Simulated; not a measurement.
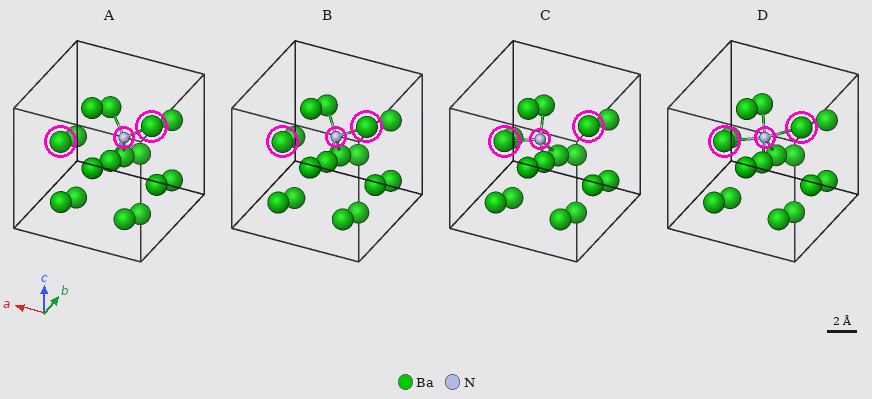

4 geometries from a converged minimum-energy path of Ba with an interstitial N (17 atoms in the cell), shuffled. The picture is a ball-and-stick view of the simulation cell (origin moved), seen from a free direction. The atoms that move most are ringed. Bonds to atoms that aren't drawn are left out.

Computed with DFT PBEsol, scalar-relativistic, plane waves, PAW. Run with plane-wave cutoff 420 eV; k-point mesh 2 × 2 × 2; Gaussian smearing 0.05 eV; 3 movable images; climbing image; force threshold 0.03 eV/Å; iteration limit 80; optimiser FIRE; starting path by image-dependent pair potential.

### One of them is the converged climbing image. Which?

D. In order along the path, whose images run from 0 to 4: C (image 1, +0.056 eV), D (image 2, +0.190 eV), B (image 3, +0.056 eV), A (image 4, −0.002 eV). The N atom travels furthest, 1.77 Å from end to end, along [−1 1 0], on a path that bends up to 0.32 Å away from the straight line. At the highest image its nearest neighbour (Ba) is 2.50 Å away, against 2.49 Å at the start, and the surrounding atoms stand up to 0.51 Å off the mean of their end positions.

Limits of the set-up: the cell has an odd number of electrons but was run without spin polarisation.

The PBEsol path search behind this (17 atoms in its input) needed 16 min on 4 threads of Intel Xeon 6975P-C (Granite Rapids), with a peak memory of 4.6 GiB. Command: `dft run input.yaml --threads 4 --pin off --max-ram 10240MiB --backend cpu --events-out ev --progress --plain --runs-dir out`. The host was shared with other jobs. The program was a development build.
